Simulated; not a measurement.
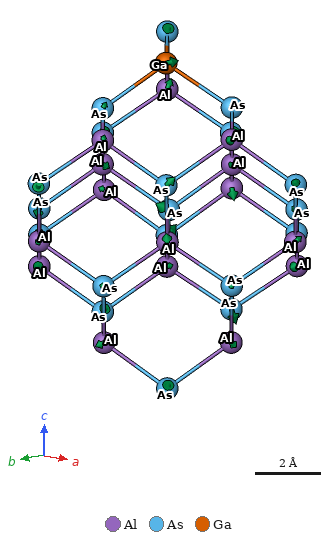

This is a relaxation of crystalline Al$_{30}$As$_{32}$Ga$_{2}$ (a generated structure, set up in P1). The starting structure is drawn; green arrows show the displacements, magnified 10 times.

The picture is a ball-and-stick view of the atoms within 5.8 Å of the atom that moves most (axes of the cell of the calculation), seen from a free direction.

The calculation used DFT, PBEsol, PAW, plane waves. Settings: plane-wave cutoff 420 eV; k-point mesh 1 × 1 × 1; mesh shifted by (0.25, 0.25, 0.25); no spin polarisation; cell relaxed at fixed shape; force threshold 0.03 eV/Å; at most 80 steps.

**What happened in the run?**

An As atom moves most: 0.062 Å roughly along [−3 0 1]. By element the largest moves are As 0.062 Å, Al 0.049 Å, Ga 0.044 Å. The cell doesn't change. Near-neighbour distances that change, for instance: Al–As 2.525 → 2.457 Å, Al–As 2.395 → 2.459 Å, Al–As 2.414 → 2.457 Å, Al–As 2.502 → 2.459 Å. Bond angles that change, for instance: Al–As–Al 112.6° → 109.6°, Al–As–Al 107.2° → 109.6°, Al–As–Al 111.8° → 109.4°. Within 0.06 Å the space group is P1 at the start and Cmm2 at the end; at a tighter tolerance it can be lower. Over 3 geometry steps the energy falls by 6.2 meV per atom. The largest force component goes from 0.69 to 0.0091 eV/Å. Pressure: 0.10 GPa at the start and 0.00 GPa at the end. Cost: 4.5 s on 1 × NVIDIA GB200 with 8 threads of Arm Neoverse-V2, peak memory 2 GiB.
